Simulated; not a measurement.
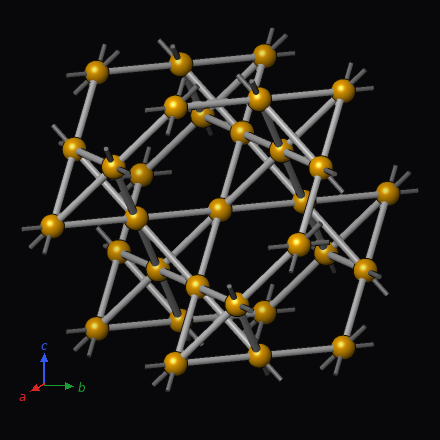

The picture shows a finite piece of the underlying net of a crystal structure, nodes on the atoms' positions. Nodes are coloured by topological kind. Edges to nodes outside the piece are drawn as stubs.

Q: Classify the net: periodicity, connectivity, name.

A: A uninodal 6-connected, three-periodic net. It is the crs net, known from the B net of the cubic Laves phase and of pyrochlore.

Q: Give point symbol and coordination sequence.

A: 3⁶·6⁶·7³, sequence 6, 18, 48, 78, 126.

Where the net comes from. Cu (space group Fd-3m, No. 227): coordinates from a relaxation with DFT PBE, scalar-relativistic, plane waves, PAW; the starting structure was generated, so it need not be a known form of this composition. Bonds are taken as Cu–Cu below 2.7 Å; no other contact counts. The graph is simplified in the usual way: terminal and isolated atoms are pruned, two-connected atoms become edges. Cu is a 6-connected node.

The PBE cell relaxation behind this (4 atoms in its input) took 40 s of wall time on one thread (processor not recorded). The program was a development build.
